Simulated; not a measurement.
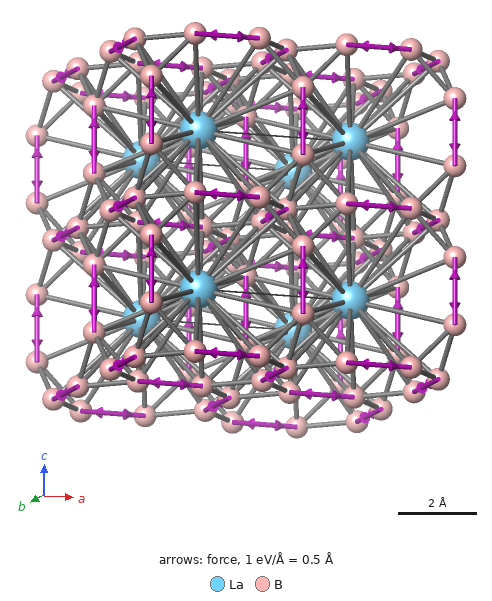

Starting geometry of a crystal of LaB$_{6}$ (built on the CaB6 type) with the computed forces as purple arrows. The picture is a ball-and-stick view of the cell of the calculation, seen from a free direction.

Method: DFT PBE, scalar-relativistic, plane waves, PAW.

Input file:
```yaml
crystal:
  lattice:
    - [4.1708057416, 0.0, 0.0]
    - [0.0, 4.1708057416, 0.0]
    - [0.0, 0.0, 4.1708057416]
  atoms:
    - { symbol: La, position: [0.0, 0.0, 0.0] }
    - { symbol: B, position: [0.2117, 0.5, 0.5] }
    - { symbol: B, position: [0.7883, 0.5, 0.5] }
    - { symbol: B, position: [0.5, 0.5, 0.2117] }
    - { symbol: B, position: [0.5, 0.5, 0.7883] }
    - { symbol: B, position: [0.5, 0.2117, 0.5] }
    - { symbol: B, position: [0.5, 0.7883, 0.5] }
basis:
  ecutwfc: 420
  ecutrho_ratio: 4
kpoints:
  mp_grid: { grid: [8, 8, 8] }
hamiltonian:
  xc: pbe
scf:
  occupations: { method: gaussian, width: 0.05 }
output:
  forces: true
  stress: true
  eigenvalues: true
relax:
  f_tol: 0.01
  max_steps: 60
  cell: { stress_tol: 0.04 }
```

Launched with:
```bash
dft run input.yaml --threads 4 --pin off --max-ram 8192MiB --backend cpu --events-out ev --progress --plain --runs-dir out
```

### What follows when this structure is relaxed?

It isn't relaxed: the largest force vector, on B atoms, is 2.91 eV/Å. The atoms end up moving mostly along the starting forces (cosine between the two patterns 1.00). The largest moves relative to the cell, 0.049 Å, are those of B2, B3, B4, B5, B6 and B7. B2 goes along −a. La stays in place. The volume changes by −1.1 %, with a = b = c 4.171 → 4.155 Å (−0.4 %). Some distances before and after: B2–B3 1.766 → 1.661 Å, B2–B4 1.701 → 1.764 Å, La1–B2 3.079 → 3.053 Å. The space group stays Pm-3m (No. 221). The energy falls by 61.6 meV per atom in 4 accepted moves (5 points after the start). The largest force component goes from 2.9 to 0.00045 eV/Å. The pressure goes from 2.40 to −0.03 GPa. The SCF was repeated once at an unchanged geometry on a basis and grid sized afresh for the cell, which shifted the energy by 0.2 meV per atom at most.

Time and hardware: the PBE cell relaxation behind this (7 atoms in its input) took 6.5 s of wall time on 4 threads of Arm Neoverse V1, with a peak memory of 0.42 GiB. The host was shared, and the program was a development build.
